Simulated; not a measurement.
System: ZrO₂.

Method: relaxed lattice of one prototype by several density functionals, zero stress, symmetry kept, spin-unpolarised plane waves.

```tsv
setting	value
prototype	polar orthorhombic host
atoms in cell	12
periodic directions	3
```

Describe the result: the volume per atom by functional. The cases: PBE; r2SCAN; PBEsol.

PBEsol gives 11.217 Å³, r2SCAN 11.393 Å³ and PBE 11.598 Å³.

```
functional  volume per atom (Å³)  lattice constant a (Å)  lattice constant c (Å)
       PBE                11.598                   5.324                   5.128
    r2SCAN                11.393                   5.287                   5.098
    PBEsol                11.217                   5.257                   5.070
```

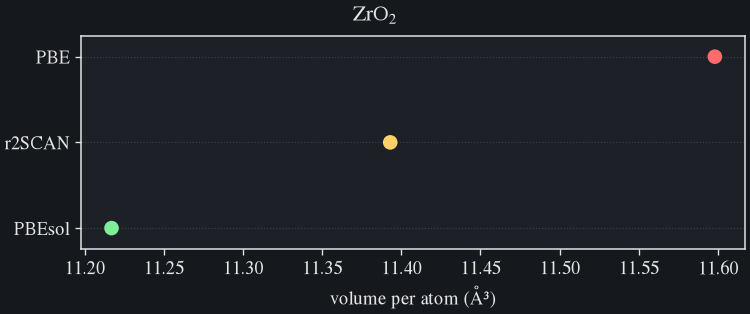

Run times: 3 timed runs behind this (inputs of 12 atoms) took 21 to 55 s of wall time each, on one NVIDIA H100 GPU, with 2 threads of AMD EPYC 7R13 (Zen 3). The machines were shared, and the program was a development build.
